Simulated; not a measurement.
# Mo2Se4 sheet: single point

Aim: for Mo2Se4 sheet, 6 runs in a chain (single point).

Computed with an electronic-structure code (DFT LDA, spin-orbit coupling, plane waves, PAW, unless a step's input says otherwise).

### Step 1. The starting structure

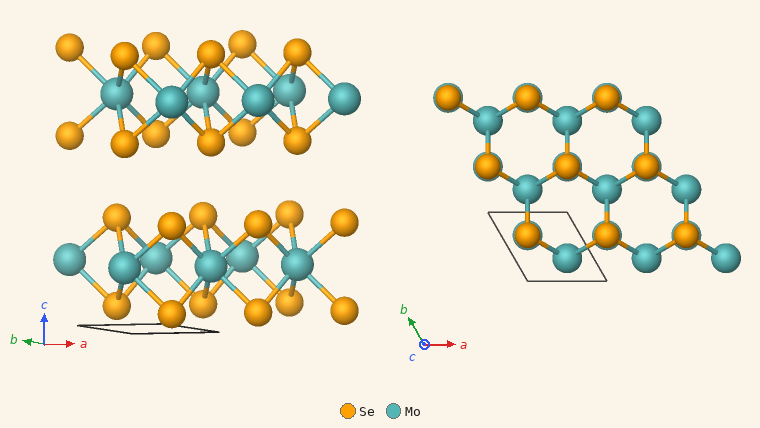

Start, viewed from the side (left, normal up) and from above (right); selenium orange, molybdenum teal. 3×3×1 cells are drawn.

Coordinates:

```cif
data_structure
_symmetry_space_group_name_H-M 'P 1'
_symmetry_Int_Tables_number 1
_cell_length_a 3.2900
_cell_length_b 3.2900
_cell_length_c 25.8000
_cell_angle_alpha 90.000
_cell_angle_beta 90.000
_cell_angle_gamma 120.000
_cell_volume 241.85
loop_
_atom_site_label
_atom_site_type_symbol
_atom_site_fract_x
_atom_site_fract_y
_atom_site_fract_z
_atom_site_occupancy
Se1 Se 0.66667 0.33333 0.31185 1
Mo1 Mo 0.33333 0.66667 0.37664 1
Se2 Se 0.66667 0.33333 0.44140 1
Se3 Se 0.33333 0.66667 0.55859 1
Mo2 Mo 0.66667 0.33333 0.62336 1
Se4 Se 0.33333 0.66667 0.68815 1
```

### Step 2. Single point: Mo2Se4 sheet

Contents of input.yaml:

```yaml
crystal:
  lattice:
    - [3.29, 0.0, 0.0]
    - [-1.645, 2.849224, 0.0]
    - [0.0, 0.0, 25.8]
  atoms:
    - { symbol: Se, position: [0.666667, 0.333333, 0.311854] }
    - { symbol: Mo, position: [0.333333, 0.666667, 0.376636] }
    - { symbol: Se, position: [0.666667, 0.333333, 0.441405] }
    - { symbol: Se, position: [0.333333, 0.666667, 0.558595] }
    - { symbol: Mo, position: [0.666667, 0.333333, 0.623364] }
    - { symbol: Se, position: [0.333333, 0.666667, 0.688146] }
scf:
  occupations: { method: fixed }
  n_extra_bands: 6
output:
  write_density: true
  write_potential: true
  elf: true
  volumetric_format: npy
kpoints:
  mp_grid: { grid: [12, 12, 1] }
efield:
  axis: 3
  dipole_correction: true
hamiltonian:
  xc: lda
  pseudopotentials: { kind: paw_fr }
magnetization:
  noncollinear: true
  spin_orbit: true
```

Started as:

```bash
$ dft run input.yaml --threads 2 --pin off --max-ram 6144MiB --backend cpu --events-out ev --progress --plain --runs-dir out
```

What it wrote:

```text
Warning: the atoms were moved onto the symmetric positions of the space group found under crystal.symmetry.tolerance 1.0e-5 (fractional; no operation is sought that the atoms, as they stand in a round, miss by more than twice it, and no atom is moved by as much as it), and the run uses the moved positions. Before a round's move an operation carried an atom to 3.29e-6 Å from where it should land, the largest such distance. Atom 0 (counting from 0) moved farthest, by 1.90e-6 Å; the longest move in fractions of the cell, of whichever atom, is 0.04 of the tolerance, in 1 round. To run the atoms as typed, lower crystal.symmetry.tolerance until the operations that they miss are no longer found, or set crystal.symmetry.detect: false (a key that needs symmetry detection or time reversal refuses this as the deck is read). The positions used, in the order of the run's atom list: position: [0.6666666666666666, 0.3333333333333333, 0.311854]; position: [0.3333333333333333, 0.6666666666666666, 0.376636]; position: [0.6666666666666666, 0.3333333333333333, 0.441405]; position: [0.3333333333333333, 0.6666666666666666, 0.558595]; position: [0.6666666666666666, 0.3333333333333333, 0.623364]; position: [0.3333333333333333, 0.6666666666666666, 0.688146]; The lattice was moved too: crystal.lattice keeps the space group found at crystal.symmetry.tolerance 1.0e-5 only nearly: the operation that it misses by the most changes a squared length by the fraction 2.56e-7. The run uses the lattice that is a stretch of the typed one, with no rotation, onto the one that keeps every operation to a double's rounding (on a very oblique basis the stretch itself rounds by more); the deck's lattice vector that moved farthest moved by 2.43e-7 Å. To run the lattice as typed, set crystal.symmetry.tolerance under 2.56e-7, the least fraction by which an operation that the lattice misses changes a squared length (the same key also sets how far an atom may lie from its image, so lowering it can lose operations that the atoms keep only within it), or set crystal.symmetry.detect: false, as for the atoms. crystal.lattice made exact, in Å and degrees: [[3.2900002433815514, 0.0, 0.0], [-1.6450001216907757, 2.8492237892254093, 0.0], [0.0, 0.0, 25.8]]. Pasted over the deck's crystal.lattice, beside positions in fractional coordinates, it runs the same cell (given as lengths and angles, that cell in the form's own orientation, a rigid turn of the misfit's size from the one run here, for which a checkpoint.post_process_only pass over this run's state can be refused: where this run relaxes nothing, give such a pass this deck's own crystal.lattice, as typed; behind a relaxation, as crystal.lattice, the state's own cell, identity.cell in its checkpoint.json), and a matrix so pasted ends this notice, except on a very skew basis of the lattice, where the rounding of the pasted numbers themselves can read as a misfit: the cell is then moved again, and that move is told again. The lattice as run is in this notice's lattice.as_run_ang field (Run.prep()["deck_notices"] in Python, the deck_notice line of an events file, deck_notices of dft run --dry-run=json, or deck_notices in record.json in the deck's checkpoint.write directory).
Warning: RAYON_NUM_THREADS=2 ignored (pool sized by the plan → 2); use --threads N
scf.n_extra_bands = 6 over 92 filled bands (N_el = 92.0): the run solves 98 bands
Engine: dft, x86_64-unknown-linux-gnu
Pseudopotentials: kind: paw_fr
Pseudopotential: Se, paw_fr, valence charge 16, recommended cutoff 420 eV (normal), Se.paw#standard-fr
Pseudopotential: Mo, paw_fr, valence charge 14, recommended cutoff 420 eV (normal), Mo.paw#standard-fr
Functional definition: SPW92
  exchange = slater_x
  correlation = pw_c
non-collinear run that drives no moment, with spin-orbit: no starting moment large enough to seed its density (crystal.atoms[].spin), no starting occupations that ask for one, no magnetisation constraint and no magnetic field, so the semilocal B_xc is pinned to zero
Crystal: 6 atoms, lattice volume = 241.848 Å³
Basis set: ecut = 420 eV, 4827 PW (Γ)
Bands: 98, of which v1, the nominal top of the filled ones, is band 92 counted from 1 (91 counted from 0)
Symmetry: 6 space group operations + 6 with time reversal
k-points: 19 of 144 (time reversal used)
Projection manifold: j_resolved (fully-relativistic pseudo-atomic orbitals)
Non-local potential: Se, projectors of the file, l = 0: 2, l = 1: 4, l = 2: 6, l = 3: 2
Non-local potential: Mo, projectors of the file, l = 0: 3, l = 1: 4, l = 2: 4, l = 3: 2
PAW form: soft (Blöchl's): semilocal exchange-correlation on the pseudo side does not see the compensation charge
PAW frozen core: Se, regenerated for the run's functional, and the local potential with it (the file was generated under x = pbe(κ = 0.804, μ = 0.2195149727645171), c = pbe(β = 0.06672455060314922))
PAW frozen core: Mo, regenerated for the run's functional, and the local potential with it (the file was generated under x = pbe(κ = 0.804, μ = 0.2195149727645171), c = pbe(β = 0.06672455060314922))
PAW one-centre angular grid: Se, 590 points (default); XC on 64 Gauss nodes
PAW one-centre angular grid: Mo, 590 points (default); XC on 64 Gauss nodes
Initial density: superposition of atomic densities (neutral atoms: chi_scale 0, normalization atom)
Initial wavefunctions: pseudopotential atomic-orbital guess
Functional: x = slater, c = lda
SCF iter   1: F=—  HF=-31228.082920 eV  |F-HF|=—  |Δ(HF+E_count)|=         —  Δρ=5.13e-2  dr2=9.30e0  dr2_m=0.00e0 (ungated)  ethr=3.10e-3  |M|=0.00e0 ∫|m|=0.00e0 μB  |m|>n=0.0e0 m-floor=0.0e0 τ_xc=0.0e0  β_m=0.30  p=0.000 e·Å  D=2.72e-13 V/Å  ΔV_dip=-0.00 eV  dr2_dipole=8.94e-8  V_vac-E_F(+/−)=5.87/5.87 eV  ⟨swp⟩=5.6  Hψ=7812  notcnv=0  defer=30
efield: sawtooth ramp at fractional position 0.9500 (placed from the atoms, in the widest stretch of the axis that holds none; the zero of the levels goes with the place), width 0.1000; the density the first Hamiltonian is built on has a dipole p = 0.000 e·Å; the dipole correction subtracts the counter field D = 2.72e-13 V/Å, which shifts the + side's vacuum level by -0.00 eV against the − side's; the planar-averaged density in the ramp window peaks in size at 1.1e-5 e/Å³
preconditioner: auto → Resta (q_TF=auto, 2.322 Å⁻¹)  ε∞=4.4  [insulator: Δε(μ)=1.097 eV  Ē_g=7.740 eV  n_scr=48 (ndim 8)  ℏωp=14.3 eV  f_vac=0.497  ε∞_Penn≈4.4  vacuum switching on, ρ_ref=4.3e-3 e/Å³]
spin=Noncollinear: Resta preconditioning applied to the charge; magnetization (m_x, m_y, m_z) channels mix plain (no charge-response kernel on spin).
SCF iter   2: F=—  HF=-31226.327124 eV  |F-HF|=—  |Δ(HF+E_count)|=    1.76e0  Δρ=2.10e-2  dr2=1.50e0  dr2_m=0.00e0 (ungated)  ethr=3.10e-3  |M|=0.00e0 ∫|m|=0.00e0 μB  |m|>n=0.0e0 m-floor=0.0e0 τ_xc=0.0e0  β_m=0.30  p=-0.000 e·Å  D=-3.17e-5 V/Å  ΔV_dip=0.00 eV  dr2_dipole=9.69e-8  V_vac-E_F(+/−)=6.27/6.27 eV  ⟨swp⟩=2.7  Hψ=3275  notcnv=0  defer=30  κ⁻¹=1.0e0(r=1)
SCF iter   3: F=—  HF=-31226.041737 eV  |F-HF|=—  |Δ(HF+E_count)|=   2.85e-1  Δρ=1.42e-2  dr2=7.39e-1  dr2_m=0.00e0 (ungated)  ethr=1.63e-3  |M|=0.00e0 ∫|m|=0.00e0 μB  |m|>n=0.0e0 m-floor=0.0e0 τ_xc=0.0e0  β_m=0.30  p=-0.000 e·Å  D=-5.90e-6 V/Å  ΔV_dip=0.00 eV  dr2_dipole=8.69e-9  V_vac-E_F(+/−)=6.09/6.09 eV  ⟨swp⟩=2.0  Hψ=1978  notcnv=0  defer=32  κ⁻¹=1.9e-2(r=2)
SCF iter   4: F=—  HF=-31225.815851 eV  |F-HF|=—  |Δ(HF+E_count)|=   2.26e-1  Δρ=3.24e-3  dr2=2.64e-2  dr2_m=0.00e0 (ungated)  ethr=8.03e-4  |M|=0.00e0 ∫|m|=0.00e0 μB  |m|>n=0.0e0 m-floor=0.0e0 τ_xc=0.0e0  β_m=0.30  p=0.000 e·Å  D=5.62e-6 V/Å  ΔV_dip=-0.00 eV  dr2_dipole=5.61e-9  V_vac-E_F(+/−)=5.55/5.55 eV  ⟨swp⟩=2.9  Hψ=2916  notcnv=0  defer=32  κ⁻¹=4.4e-5(r=3)
SCF iter   5: F=—  HF=-31225.819483 eV  |F-HF|=—  |Δ(HF+E_count)|=   3.63e-3  Δρ=3.03e-3  dr2=3.37e-2  dr2_m=0.00e0 (ungated)  ethr=2.87e-5  |M|=0.00e0 ∫|m|=0.00e0 μB  |m|>n=0.0e0 m-floor=0.0e0 τ_xc=0.0e0  β_m=0.30  p=0.000 e·Å  D=5.94e-5 V/Å  ΔV_dip=-0.00 eV  dr2_dipole=1.68e-7  V_vac-E_F(+/−)=5.45/5.45 eV  ⟨swp⟩=3.2  Hψ=4104  notcnv=0  defer=38  κ⁻¹=2.0e-5(r=4)
SCF iter   6: F=—  HF=-31225.808822 eV  |F-HF|=—  |Δ(HF+E_count)|=   1.07e-2  Δρ=5.78e-4  dr2=1.14e-3  dr2_m=0.00e0 (ungated)  ethr=2.87e-5  |M|=0.00e0 ∫|m|=0.00e0 μB  |m|>n=0.0e0 m-floor=0.0e0 τ_xc=0.0e0  β_m=0.30  p=0.000 e·Å  D=2.97e-5 V/Å  ΔV_dip=-0.00 eV  dr2_dipole=2.89e-9  V_vac-E_F(+/−)=5.36/5.36 eV  ⟨swp⟩=2.4  Hψ=2776  notcnv=0  defer=38  κ⁻¹=1.8e-5(r=5)
SCF iter   7: F=—  HF=-31225.808873 eV  |F-HF|=—  |Δ(HF+E_count)|=   5.07e-5  Δρ=4.96e-4  dr2=5.59e-4  dr2_m=0.00e0 (ungated)  ethr=1.24e-6  |M|=0.00e0 ∫|m|=0.00e0 μB  |m|>n=0.0e0 m-floor=0.0e0 τ_xc=0.0e0  β_m=0.30  p=0.000 e·Å  D=2.01e-5 V/Å  ΔV_dip=-0.00 eV  dr2_dipole=1.85e-10  V_vac-E_F(+/−)=5.32/5.32 eV  ⟨swp⟩=2.9  Hψ=4384  notcnv=0  defer=38  κ⁻¹=1.0e-5(r=6)
SCF iter   8: F=—  HF=-31225.809050 eV  |F-HF|=—  |Δ(HF+E_count)|=   1.77e-4  Δρ=1.20e-4  dr2=5.36e-5  dr2_m=0.00e0 (ungated)  ethr=6.07e-7  |M|=0.00e0 ∫|m|=0.00e0 μB  |m|>n=0.0e0 m-floor=0.0e0 τ_xc=0.0e0  β_m=0.30  p=0.000 e·Å  D=5.17e-6 V/Å  ΔV_dip=-0.00 eV  dr2_dipole=2.62e-11  V_vac-E_F(+/−)=5.28/5.28 eV  ⟨swp⟩=2.0  Hψ=2504  notcnv=0  defer=38  κ⁻¹=2.4e-7(r=7)
SCF iter   9: F=—  HF=-31225.808946 eV  |F-HF|=—  |Δ(HF+E_count)|=   1.04e-4  Δρ=8.40e-5  dr2=3.11e-5  dr2_m=0.00e0 (ungated)  ethr=5.83e-8  |M|=0.00e0 ∫|m|=0.00e0 μB  |m|>n=0.0e0 m-floor=0.0e0 τ_xc=0.0e0  β_m=0.30  p=0.000 e·Å  D=1.58e-6 V/Å  ΔV_dip=-0.00 eV  dr2_dipole=1.36e-13  V_vac-E_F(+/−)=5.26/5.26 eV  ⟨swp⟩=2.2  Hψ=3534  notcnv=0  defer=38  κ⁻¹=8.7e-8(r=8)
SCF iter  10: F=—  HF=-31225.808946 eV  |F-HF|=—  |Δ(HF+E_count)|=   4.71e-7  Δρ=6.55e-5  dr2=1.62e-5  dr2_m=0.00e0 (ungated)  ethr=3.38e-8  |M|=0.00e0 ∫|m|=0.00e0 μB  |m|>n=0.0e0 m-floor=0.0e0 τ_xc=0.0e0  β_m=0.30  p=0.000 e·Å  D=1.84e-6 V/Å  ΔV_dip=-0.00 eV  dr2_dipole=6.37e-12  V_vac-E_F(+/−)=5.27/5.27 eV  ⟨swp⟩=2.1  Hψ=2364  notcnv=0  defer=38  κ⁻¹=5.4e-7(r=8)
SCF iter  11: F=—  HF=-31225.808947 eV  |F-HF|=—  |Δ(HF+E_count)|=   8.83e-7  Δρ=2.20e-5  dr2=1.63e-6  dr2_m=0.00e0 (ungated)  ethr=1.77e-8  |M|=0.00e0 ∫|m|=0.00e0 μB  |m|>n=0.0e0 m-floor=0.0e0 τ_xc=0.0e0  β_m=0.30  p=0.000 e·Å  D=6.07e-7 V/Å  ΔV_dip=-0.00 eV  dr2_dipole=4.54e-13  V_vac-E_F(+/−)=5.26/5.26 eV  ⟨swp⟩=3.7  Hψ=4419  notcnv=0  defer=38  κ⁻¹=1.1e-7(r=8)
SCF iter  12: F=—  HF=-31225.808947 eV  |F-HF|=—  |Δ(HF+E_count)|=   7.26e-8  Δρ=8.93e-6  dr2=1.23e-7  dr2_m=0.00e0 (ungated)  ethr=1.78e-9  |M|=0.00e0 ∫|m|=0.00e0 μB  |m|>n=0.0e0 m-floor=0.0e0 τ_xc=0.0e0  β_m=0.30  p=0.000 e·Å  D=3.88e-7 V/Å  ΔV_dip=-0.00 eV  dr2_dipole=1.08e-12  V_vac-E_F(+/−)=5.26/5.26 eV  ⟨swp⟩=2.1  Hψ=2379  notcnv=0  defer=38  κ⁻¹=4.0e-7(r=8)
SCF iter  13: F=-31225.808947 eV  HF=-31225.808947 eV  |F-HF|=5.70e-8  |Δ(HF+E_count)|=   7.44e-8  Δρ=3.69e-6  dr2=2.14e-8  dr2_m=0.00e0 (ungated)  ethr=1.09e-10  |M|=0.00e0 ∫|m|=0.00e0 μB  |m|>n=0.0e0 m-floor=0.0e0 τ_xc=0.0e0  p=0.000 e·Å  D=1.39e-7 V/Å  ΔV_dip=-0.00 eV  dr2_dipole=5.14e-13  V_vac-E_F(+/−)=5.26/5.26 eV  ⟨swp⟩=10.3  Hψ=8411  notcnv=0
SCF 1 converged in 13 iterations: F = -31225.808947 eV  dr2 = 2.14e-8
WARN: The output density's exchange-correlation potential varies sharply where the density is thin. Do not read a vacuum level from v_tot or v_xc, or from such a field of the output density. On a cell that repeats whose density bears no net charge and no dipole along the vacuum's axis use v_es (v_loc + v_h of the components); under efield.dipole_correction with no amplitude use v_es + v_field, which holds any external_charges[].barrier, or the levels of the report's work_function block, which leave it out; under a non-zero efield.amplitude the vacuum is tilted and has no level; on a cell that repeats and bears such a dipole with no correction it is tilted too, and efield.dipole_correction with no amplitude gives each side of its ramp a level where efield: is served; in a cell that repeats whose density bears a net charge (total_charge, or a fill off its count) it is curved and has none; of a slab under crystal.periodic whose density bears no net charge use v_es, which has a level on each side, short of where the two are joined; of another it falls or rises all the way out and has none; of a slab beside external_charges read slab_vacuum_level instead, which it has where they leave it neutral. The grid or the basis barely resolves most such structure, and the values can differ between equally converged runs; as a rule a tighter scf.convergence.dr2_threshold does not remove it. Where the density itself ripples (under the LDA too) a higher basis.ecutwfc lessens it. The files hold the spikes' plane waves up to the density's cutoff. Files: v_tot_of_output_density and the like, and their columns of v_z.tsv (output.write_potential); v_xc_of_output_density and the like, and their columns of v_comp_z.tsv (output.write_potential_components). Measured: with its Gaussian average of σ = 0.25 Å subtracted twice, the exchange-correlation potential is over 0.1 eV at 12 of the grid points where the equally averaged density (valence and model cores) is under 1e-3 e/Å³, and 0.180 eV at the most among them, at an averaged density of 5.5e-6 e/Å³. The input density's (outcome.potential() and, of a run that writes arrays, v_tot and v_xc) is over 0.1 eV, so measured, at 22 points of its own thin density, 0.201 eV at the most. See output.write_potential in the manual, Limitations
SCF converged after 13 iterations
Stability not checked: this state was not tested for a lower state beside it, because the mixer in use, unlike msr1, does not test its closes by its own steps (another_mixer; see scf.mixing.algorithm and scf.lower_state_search)
Magnetization: |M| = 0.0000 μB,  M = (+0.0000, +0.0000, +0.0000) μB
Absolute magnetization: 0.0000 μB (∫|m|)
  site 0: m = (+0.0000, +0.0000, +0.0000) μB, |m| = 0.0000 μB  (R = 1.04 Å)
  site 1: m = (+0.0000, +0.0000, +0.0000) μB, |m| = 0.0000 μB  (R = 1.04 Å)
  site 2: m = (+0.0000, +0.0000, +0.0000) μB, |m| = 0.0000 μB  (R = 1.04 Å)
  site 3: m = (+0.0000, +0.0000, +0.0000) μB, |m| = 0.0000 μB  (R = 1.04 Å)
  site 4: m = (+0.0000, +0.0000, +0.0000) μB, |m| = 0.0000 μB  (R = 1.04 Å)
  site 5: m = (+0.0000, +0.0000, +0.0000) μB, |m| = 0.0000 μB  (R = 1.04 Å)
Free energy (F): -31225.808947 eV
Harris-Foulkes:  -31225.808947 eV  (|F-HF|=5.70e-8)
Internal energy: -31225.808947 eV  (E = F + TS)
E sigma→0 (E₀):  -31225.808947 eV
Fermi energy:    3.409309 eV
Dipole field:    D = 0.000001 V/Å  (p = 0.000001 e·Å, saw-weighted, corrected)
Work function:   Φ+ = 5.2601 eV   Φ− = 5.2601 eV
Levels:          The Fermi level and band energies are counted from a zero that moves with the ramp; work functions are not
--- Per-component energies (eV) ---
  E_band       = -2453.534673
  E_kinetic    = 1361.545177
  E_local      = -110196.511096  (includes V_loc(G=0)·N_el)
  E_nonlocal   = -2059.104334
  E_hartree    = 54368.479480
  E_xc         = -780.886088
  E_vxc        = -853.466642  (∫ρ·V_xc dr)
  E_paw        = -13490.879122  (= ΣΔE_a)
  E_vpaw       = 557.063783  (= ΣTr[D̂ρ^β])
  E_aug_tail   = -0.002325  (compensation charges beyond the density's cutoff)
  E_efield     = 0.000000  (sawtooth field / dipole correction)
  E_vefield    = 0.000000  (∫n·V_field dr)
  E_ewald      = 39561.703827
  E_core_change = 9.845533  (= ΣΔE_core)
  E_smearing   = -0.000000  (= −TS)
  E_closure    = 0.000000  (closes the sum)
  Σ components = -31225.808947   (vs F -31225.808947, Δ=0.00e0)
--- Band table (eV; the first three rows and the last of 19) ---
  k-point 0: bands = ["-57.5385", "-57.5385", "-57.5385", "-57.5385", "-44.9375", "-44.9375", "-44.9374", "-44.9374", "-44.9173", "-44.9173", "-44.9173", "-44.9173", "-44.9067", "-44.9067", "-44.9063", "-44.9063", "-44.8807", "-44.8807", "-44.8807", "-44.8807", "-44.0476", "-44.0476", "-44.0475", "-44.0475", "-44.0285", "-44.0285", "-44.0285", "-44.0285", "-44.0219", "-44.0219", "-44.0216", "-44.0216", "-44.0073", "-44.0073", "-44.0069", "-44.0069", "-43.9978", "-43.9978", "-43.9978", "-43.9978", "-43.9808", "-43.9808", "-43.9808", "-43.9808", "-33.3822", "-33.3822", "-33.3822", "-33.3822", "-30.9086", "-30.9086", "-30.9085", "-30.9085", "-30.7662", "-30.7662", "-30.7662", "-30.7662", "-11.3081", "-11.3081", "-11.1135", "-11.1135", "-10.3183", "-10.3183", "-10.0588", "-10.0588", "-2.7499", "-2.7499", "-2.0758", "-2.0758", "0.5370", "0.5370", "0.9774", "0.9774", "0.9823", "0.9823", "0.9918", "0.9918", "1.0120", "1.0120", "1.8126", "1.8126", "1.8572", "1.8572", "1.9173", "1.9173", "2.0656", "2.0656", "2.0956", "2.0956", "2.6463", "2.6463", "3.4093", "3.4093", "5.8203", "5.8203", "5.8722", "5.8722", "6.0676", "6.0676"]
[... 3 lines left out ...]
```

It took 56 s on 2 threads of Intel Xeon 6975P-C (Granite Rapids), shared host; peak memory 1.9 GiB.

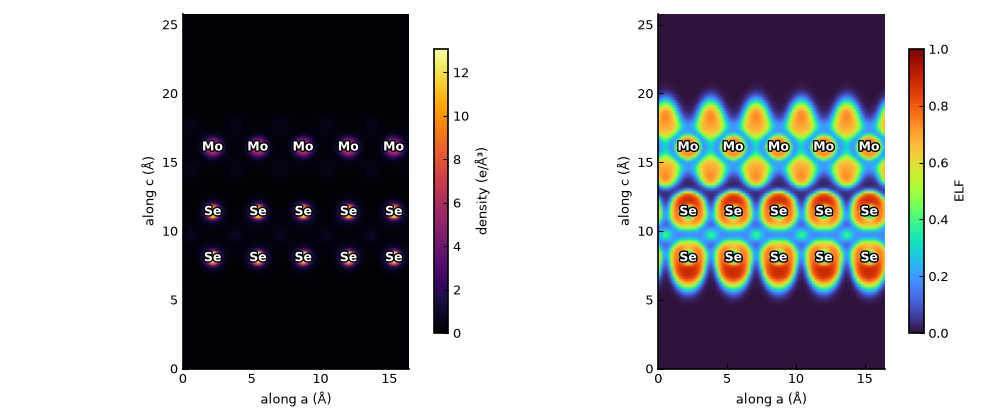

Density (left) and ELF (right) in a lattice plane of the grid's cell (edges 3.29 and 25.80 Å, at 0.333 of the third edge), which holds Se and Mo. Only atoms in the plane are labelled; the density scale stops at 13.08 e/Å³. Both are smooth fields of the valence electrons: close to the nuclei they are not physical.

Maxima of ELF outside the ion cores: 0.89 beside Se, off the lines to its neighbours, 0.9 Å from Se; 0.79 on the Se–Mo line, 0.9 Å from Se.

### Step 3. Single point

Contents of input.yaml:

```yaml
crystal:
  lattice:
    - [3.29, 0.0, 0.0]
    - [-1.645, 2.849224, 0.0]
    - [0.0, 0.0, 25.4083336]
  atoms:
    - { symbol: Se, position: [0.666667, 0.333333, 0.314857327] }
    - { symbol: Mo, position: [0.333333, 0.666667, 0.3806379337] }
    - { symbol: Se, position: [0.666667, 0.333333, 0.44640534] }
    - { symbol: Se, position: [0.333333, 0.666667, 0.55359466] }
    - { symbol: Mo, position: [0.666667, 0.333333, 0.6193620663] }
    - { symbol: Se, position: [0.333333, 0.666667, 0.685142673] }
scf:
  occupations: { method: fixed }
  n_extra_bands: 6
output: {}
kpoints:
  mp_grid: { grid: [12, 12, 1] }
efield:
  axis: 3
  dipole_correction: true
hamiltonian:
  xc: lda
  pseudopotentials: { kind: paw_fr }
magnetization:
  noncollinear: true
  spin_orbit: true
```

Started as:

```bash
$ dft run input.yaml --threads 2 --pin off --max-ram 6144MiB --backend cpu --events-out ev --progress --plain --runs-dir out
```

What it wrote, shortened:

```text
[...]
SCF converged after 13 iterations
Stability not checked: this state was not tested for a lower state beside it, because the mixer in use, unlike msr1, does not test its closes by its own steps (another_mixer; see scf.mixing.algorithm and scf.lower_state_search)
Magnetization: |M| = 0.0000 μB,  M = (+0.0000, +0.0000, +0.0000) μB
Absolute magnetization: 0.0000 μB (∫|m|)
[...]
  site 5: m = (+0.0000, +0.0000, +0.0000) μB, |m| = 0.0000 μB  (R = 1.04 Å)
Free energy (F): -31225.776988 eV
[...]
E sigma→0 (E₀):  -31225.776988 eV
Fermi energy:    3.814438 eV
Dipole field:    D = 0.000004 V/Å  (p = 0.000005 e·Å, saw-weighted, corrected)
Work function:   Φ+ = 4.9958 eV   Φ− = 4.9959 eV
Levels:          The Fermi level and band energies are counted from a zero that moves with the ramp; work functions are not
[...]
--- Band table (eV; the first three rows and the last of 19) ---
[...]
```

Run time: 63 s. Hardware: 2 threads of Intel Xeon 6975P-C (Granite Rapids), shared host; peak memory 1.7 GiB.

(Continued in part 2 of 4.)
